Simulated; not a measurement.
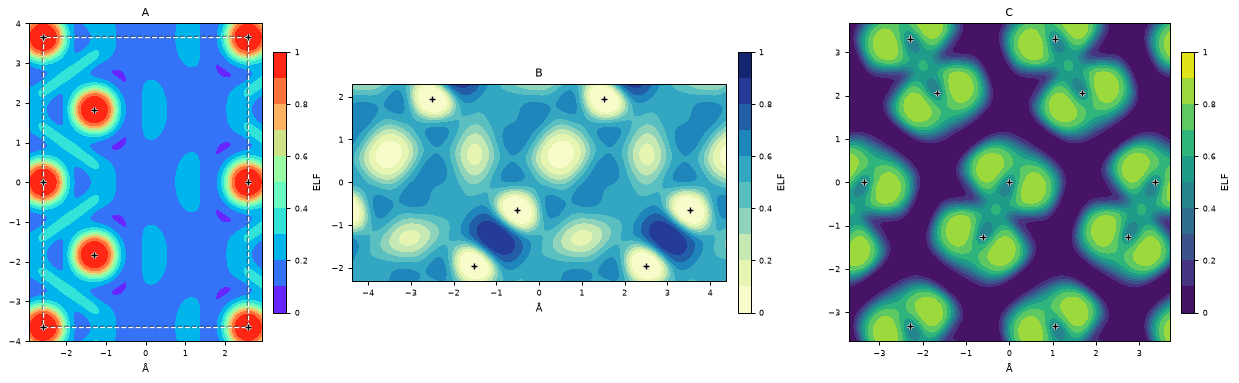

The electron localisation function of 3 systems, each on a plane through atoms (crosses mark nuclei in the plane).

Computed with an electronic-structure code, DFT, r2SCAN, plane waves (500 eV) with PAW, scalar-relativistic.

System 1: F, the (100) plane of the standardised cell. Space group C2/c; set up as F, solid alpha-F2; a base cell at its own volume.

```yaml
crystal:
  lattice:
    - [5.08697, 0.00000, 0.55451]
    - [0.00000, 3.35858, 0.00000]
    - [-0.70200, 0.00000, 6.59761]
  atoms:
    - { symbol: F, position: [0.00024, 0.59248, 0.09461] }
    - { symbol: F, position: [0.50024, 0.09248, 0.09461] }
    - { symbol: F, position: [0.00073, 0.09248, 0.40539] }
    - { symbol: F, position: [0.50073, 0.59248, 0.40539] }
    - { symbol: F, position: [0.00073, 0.40801, 0.90539] }
    - { symbol: F, position: [0.50073, 0.90801, 0.90539] }
    - { symbol: F, position: [0.00024, 0.90801, 0.59461] }
    - { symbol: F, position: [0.50024, 0.40801, 0.59461] }
```

System 2: Co, the (011) plane of the conventional cell. Space group Fd-3m; set up as Co, diamond; a generated structure, not necessarily the stable one; changed on purpose from its base cell (volume × 1.08); computed pressure about −7 GPa in this cell; spin-polarised.

```
CELL_PARAMETERS angstrom
5.16542 0.00000 0.00000
0.00000 5.16542 0.00000
0.00000 0.00000 5.16542
ATOMIC_POSITIONS crystal
Co 0.75000 0.25000 0.25000
Co 0.25000 0.75000 0.25000
Co 0.25000 0.25000 0.75000
Co 0.75000 0.75000 0.75000
Co 0.50000 0.00000 0.00000
Co 0.00000 0.50000 0.00000
Co 0.00000 0.00000 0.50000
Co 0.50000 0.50000 0.50000
```

System 3: B, the (111) plane of the conventional cell. Space group P6/mmm; set up as B, omega (AlB2-type); a generated structure, not necessarily the stable one; a base cell at its own volume; computed without spin polarisation.

### Match each panel to its system.

Panel A is system 2, Co: the plane holds Co. Co–Co (2.24 Å): the ELF is about 0.35 at the midpoint. Panel B is system 3, B: the plane holds B. B–B (1.65 Å): the ELF peaks at about 0.90 between the atoms. Panel C is system 1, F: the plane holds F. F–F (1.40 Å): the ELF peaks at about 0.60 between the atoms.

Run times: 3 timed runs behind this (r2SCAN equation of state; inputs of 2 to 4 atoms) needed 9.4 to 49 s of wall time each, on one thread of Intel Xeon Platinum 8259CL (Skylake/Cascade Lake). Launch command: `dft run input.yaml --threads 1 --pin off --max-ram 3584MiB --backend cpu --events-out ev --progress --plain --runs-dir out`. The hosts were shared with other jobs. The program was a development build.
